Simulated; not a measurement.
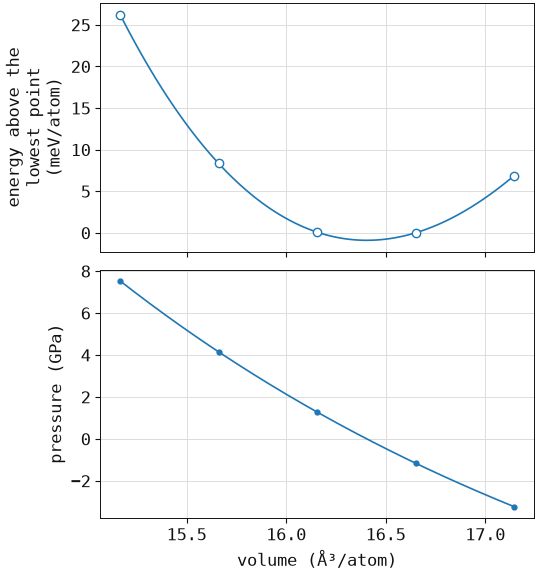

The figure shows the energy above the lowest point and pressure against volume for Al, space group Fm-3m (No. 225) (one of a set of cubic test structures, which need not be the stable phase).

Calculation (development build): equation of state of a cubic crystal from periodic Kohn-Sham density functional theory without spin, third-order Birch-Murnaghan fit to the free energies; pressure corrected for the finite basis. Level: HSE06.

```tsv
setting	value
structure type	fcc
atoms in cell	1
space group number	225
lattice centring	face-centred primitive
k mesh	6×6×6
occupation method	Fermi–Dirac
occupation width	0.1 eV
wave cutoff	900 eV
datasets	hand-made PAW
density tolerance	1e-10 eV
bands	10
density cutoff ratio	4
search for lower states	default
exchange singularity	regularized
```

Give the fitted equation-of-state parameters.

A third-order Birch–Murnaghan fit gives V0 = 16.40 Å³/atom, B0 = 80.7 GPa and B′ = 4.4.

How does the pressure vary with volume?

It falls from 7.5 GPa at volume 15.17 Å³/atom to −3.2 GPa at 17.14 Å³/atom, and changes sign near 16.41 Å³/atom.

Caveats: coarse k-mesh, values are not converged in k.
